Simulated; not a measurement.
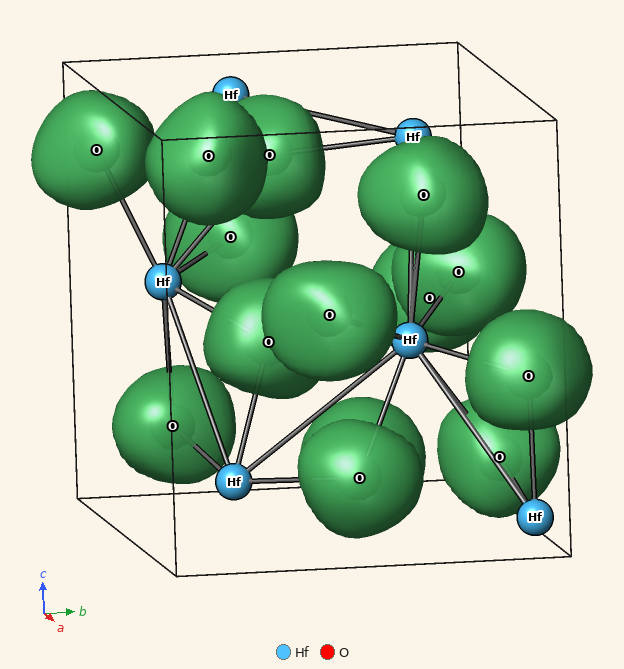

The picture shows: HfO2. Isosurface of the ELF at 0.65 (green), seen slightly off an axis. Only the valence region is drawn (cores and ρ < 0.01 e/Å³ removed). Sticks mark near contacts.

Space group P2₁ (the run itself found P1); a generated structure, not necessarily the stable one.

Method: DFT PBE, scalar-relativistic, plane waves, PAW.

Core electrons are frozen (PAW), and the valence fields are smoothed inside the atomic spheres.

What do the ELF domains correspond to?

Answer. The surface consists of twelve regions wrapped around O (the valence shell of each), counted in one cell of 18 atoms. Regions shared between cells count once. Along the contacts the grid gives the following. Hf–O (2.02 Å): the ELF peaks at about 0.80 in the valence shell of O, 0.6 Å from its nucleus, and drops to about 0.20 between the two atoms: no localised pair shows between them. Hf–Hf (3.18 Å): the ELF is about 0.15 at the midpoint: no shared electron pair shows on this line.

Timing: the PBE single point behind this (18 atoms in its input) took 35 s of wall time on 2 threads of Intel Xeon at 2.7 GHz, with a peak memory of 0.77 GiB. The host was shared, so the time is rough. The program was a development build.
